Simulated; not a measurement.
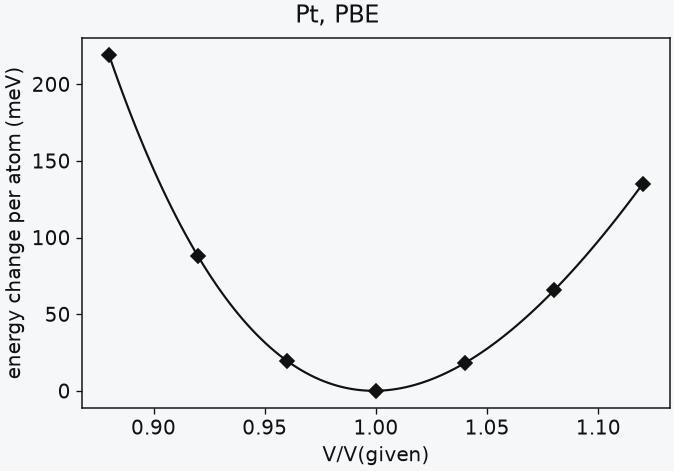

The picture above shows the energy change per atom against V/V(given) for Pt, space group Im-3m (No. 229).

Starting cell:
```
Pt
1.0
    -1.58248    1.58248    1.58248
     1.58248   -1.58248    1.58248
     1.58248    1.58248   -1.58248
Pt
1
Cartesian
  0.0000 0.0000 0.0000
```

Computed with an electronic-structure code: plane-wave DFT, scalar-relativistic PAW made under PBE with cores redone for the functional, no dispersion; the given relaxed cell is scaled uniformly, energy at zero smearing counts from the unscaled cell, pressure at the given Fermi-Dirac smearing is positive in compression. Level: PBE, no spin polarisation.

- wave cutoff: 420 eV
- smearing width: 0.1 eV
- k mesh: 16×16×16

V(given) is 15.85 Å³/atom.

This calculation gives: equilibrium volume 15.84 Å³/atom and bulk modulus 238 GPa.

Now the level changes from PBE to r2SCAN, each curve being scaled from that level's own relaxed cell. The second calculation uses wave cutoff 500 eV. What happens?

The equilibrium volume falls from 15.84 to 15.48 Å³/atom (−2.3 %) and the bulk modulus rises from 238 to 259 GPa (+8.8 %).

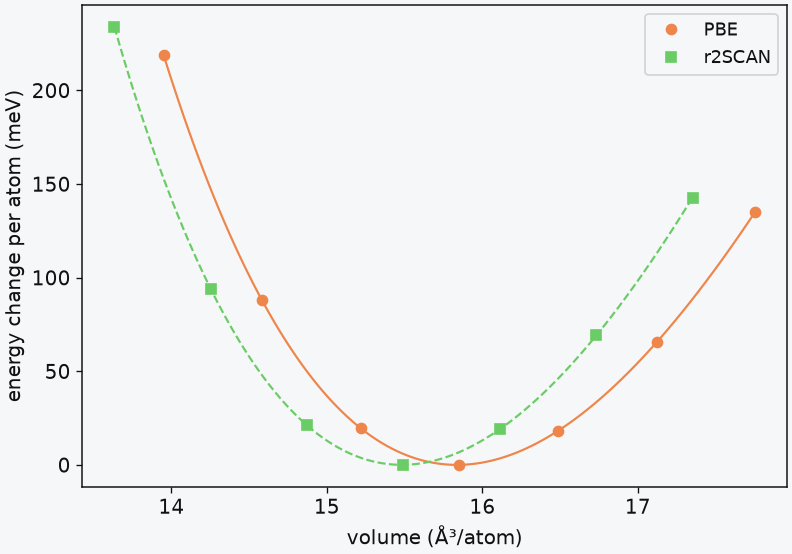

The two results together.

V0 and the bulk modulus come from third-order Birch–Murnaghan fits.

Wall-clock times: PBE equation of state (7 runs), 2.4 to 3.8 s each; r2SCAN equation of state (7 runs), 4 to 9.5 s each. They ran on one thread of Intel Xeon Platinum 8259CL (Skylake/Cascade Lake). This isn't a like-for-like benchmark. The hosts were shared, so the times are rough. The program was a development build.
